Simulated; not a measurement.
# TiB$_{9}$N$_{9}$ (slab): what the fields show

Input file:

```
crystal:
  lattice:
    - [7.53, 0.0, 0.0]
    - [-3.765, 6.521171, 0.0]
    - [0.0, 0.0, 12.0]
  atoms:
    - { symbol: B, position: [0.0, 0.0, 0.08333333] }
    - { symbol: "N", position: [0.22222222, 0.11111112, 0.08333333] }
    - { symbol: B, position: [1.0e-08, 0.33333335, 0.08333333] }
    - { symbol: "N", position: [0.22222223, 0.44444446, 0.08333333] }
    - { symbol: B, position: [1.0e-08, 0.6666667, 0.08333333] }
    - { symbol: "N", position: [0.22222224, 0.77777781, 0.08333333] }
    - { symbol: B, position: [0.33333333, 0.0, 0.08333333] }
    - { symbol: "N", position: [0.55555556, 0.11111112, 0.08333333] }
    - { symbol: B, position: [0.33333334, 0.33333335, 0.08333333] }
    - { symbol: "N", position: [0.55555557, 0.44444446, 0.08333333] }
    - { symbol: B, position: [0.33333335, 0.6666667, 0.08333333] }
    - { symbol: "N", position: [0.55555557, 0.77777781, 0.08333333] }
    - { symbol: B, position: [0.66666667, 0.0, 0.08333333] }
    - { symbol: "N", position: [0.88888889, 0.11111112, 0.08333333] }
    - { symbol: B, position: [0.66666667, 0.33333335, 0.08333333] }
    - { symbol: "N", position: [0.8888889, 0.44444446, 0.08333333] }
    - { symbol: B, position: [0.66666668, 0.6666667, 0.08333333] }
    - { symbol: "N", position: [0.88888891, 0.77777781, 0.08333333] }
    - { symbol: Ti, position: [0.51851853, 0.70370374, 0.275], spin: 1.0 }
magnetization:
  spin_polarized: true
basis:
  ecutwfc: 420.0
kpoints:
  mp_grid: { grid: [2, 2, 1] }
hamiltonian:
  xc: pbe
scf:
  occupations: { method: gaussian, width: 0.05 }
  lower_state_search: "off"
relax:
  f_tol: 0.03
  max_steps: 60
  adjacent_minimum: "off"
output:
  write_density: true
  write_potential: true
  elf: true
  volumetric_format: npy
```

Run with:

```sh
dft run input.yaml --threads 2 --pin off --max-ram 5120MiB --backend cpu --events-out ev --progress --plain --runs-dir out
```

The fields are those of the run's last geometry, not of the input's.

Spin-polarised.

The calculation used an electronic-structure code, DFT PBE, scalar-relativistic, plane waves, PAW.

The density is the valence pseudo-density of a PAW calculation; it isn't the true density close to the nuclei.

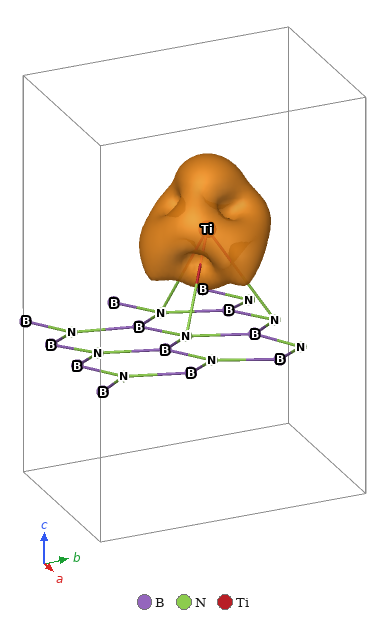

Figure 1. Isosurface of the magnetisation density (up minus down) at +0.08 e/Å³ (orange), seen slightly off an axis. Sticks mark near contacts.

> Describe the spin distribution.

The largest spin moments sit on Ti: +1.9 μB in one cell of 19 atoms: with much of the spin spread outside that site. The cell of the calculation (19 atoms) carries 4.0 μB of net spin moment.

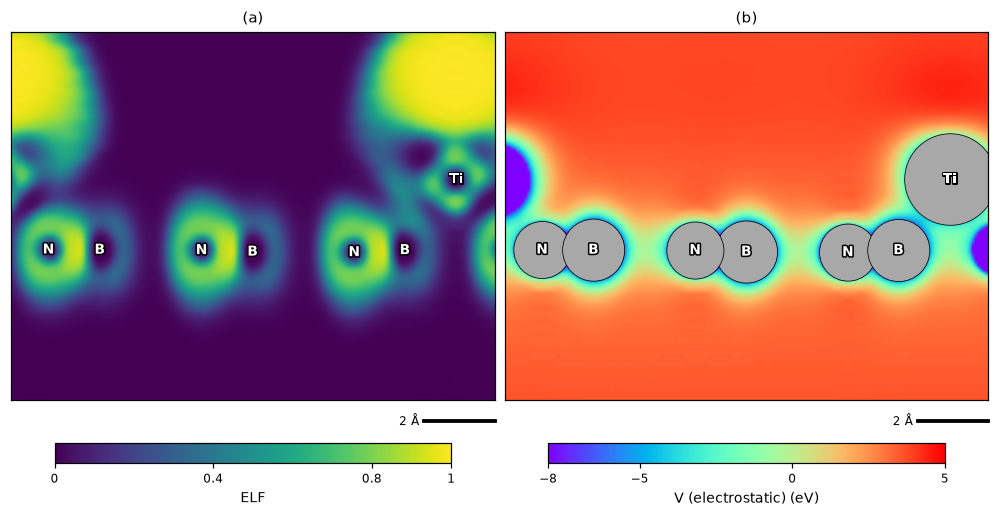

Figure 2. (a) ELF; (b) electrostatic potential (local pseudopotential plus Hartree) felt by an electron on the (110) plane of the calculation cell, a cut from vacuum to vacuum. Grey discs cover the atomic cores in the potential map.

> What does the map show?

- The plane passes through B, N and Ti nuclei.
- B–N (1.45 Å): the ELF peaks at about 0.95 between the atoms: a shared but strongly polarised pair.
- The ELF also peaks beside N, away from the bonds: non-bonding electrons, paired or unpaired.
- The features right at Ti lie inside the PAW spheres, where the map follows smoothed inner orbitals and isn't to be read closely.

> Metal or insulator at this level of theory?

It is gapped, with a Kohn–Sham gap of 0.67 eV at the computed k-points (the band edges may lie off the mesh, which would make the gap smaller).

Timing: the PBE relaxation behind this (19 atoms in its input) needed 60 s of wall time on 2 threads of AMD EPYC 7B13 (Zen 3), with a peak memory of 1.1 GiB. The host was shared, and the program was a development build.
